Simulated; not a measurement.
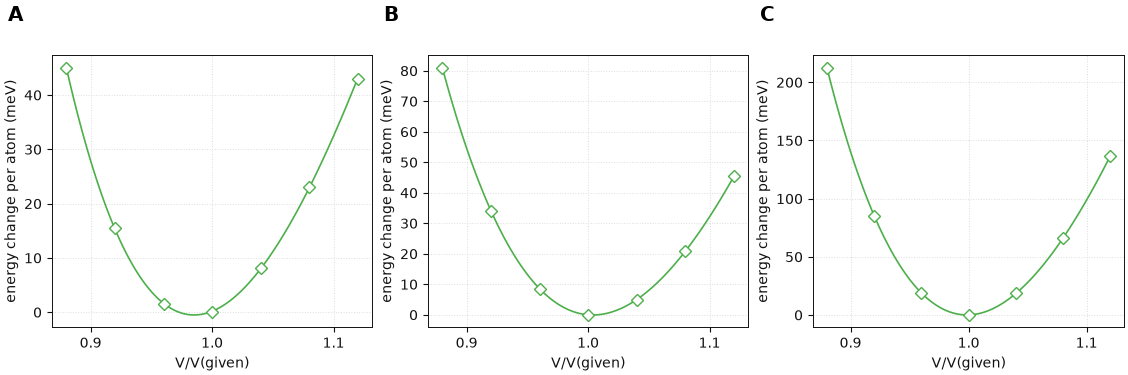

Each panel shows the energy change per atom against V/V(given) for one of these solids: Ir, Pm-3m (No. 221), 17.9 Å³/atom; Sb, Im-3m (No. 229), 29.9 Å³/atom; Zr, Fd-3m (No. 227), 33.7 Å³/atom.

Calculation: plane-wave DFT, scalar-relativistic PAW made under PBE with cores redone for the functional, no dispersion; the given relaxed cell is scaled uniformly, energy at zero smearing counts from the unscaled cell, pressure at the given Fermi-Dirac smearing is positive in compression. Level: BLYP, no spin polarisation.

**Which panel belongs to which solid?**

A is Zr (energy change per atom from 0.00 meV to 44.93 meV, V0 33.25 Å³/atom, B0 29.9 GPa); B is Sb (energy change per atom from 0.00 meV to 80.97 meV, V0 30.06 Å³/atom, B0 44.4 GPa); C is Ir (energy change per atom from 0 meV to 212 meV, V0 17.9 Å³/atom, B0 209 GPa).

Time and hardware: 21 timed runs behind this (BLYP equation of state) needed 0.61 to 5.8 s of wall time each (median 0.87 s), on 2 threads of Arm Neoverse V2 (where recorded). Some hosts were shared with other jobs. The program was a development build.
